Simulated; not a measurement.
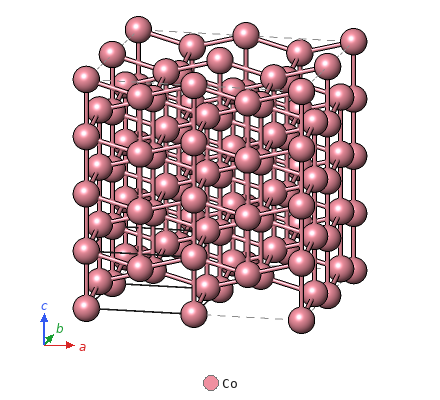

Co (I4_1/amd, No. 141): coordinates from a relaxation with DFT PBEsol, scalar-relativistic, plane waves, PAW; the starting structure was generated, so it need not be a known form of this composition.

Space group I4_1/amd:1 (No. 141). a = 4.428 Å, b = 4.428 Å, c = 2.352 Å, α = 90.00°, β = 90.00°, γ = 90.00°
```tsv
atom	site	symmetry	x	y	z
Co	4a	-4m2	0.0000	0.0000	0.0000
```

What will a projected-potential map along [001] show? Computed as the sum of neutral-atom potentials (tabulated electron scattering factors, B = 0.8 Å²) projected along the beam and smoothed by 0.25 Å; brighter is more positive.

The columns repeat on a square net with a repeat of 2.21 Å (plane group p4mm). All columns are alike (Co). The shortest distance between visible columns is 2.21 Å in projection. Along the beam the structure repeats every 2.35 Å (by the cell; the image doesn't show it).

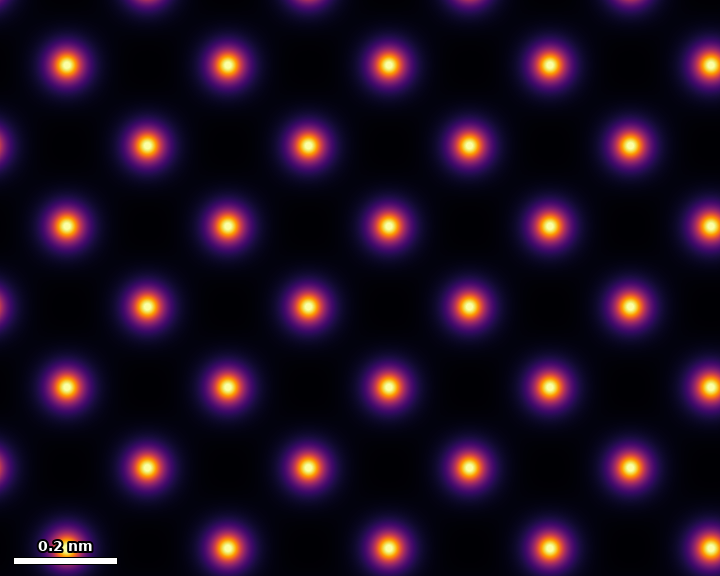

The simulated image.

What mean inner potential do neutral atoms give for this crystal?

About 28 V (the sum of the forward scattering factors over the cell volume; bonding usually lowers the true value).

Run time: the PBEsol cell relaxation behind this (2 atoms in its input) took 9.2 min on one thread (processor not recorded). The program was a development build.
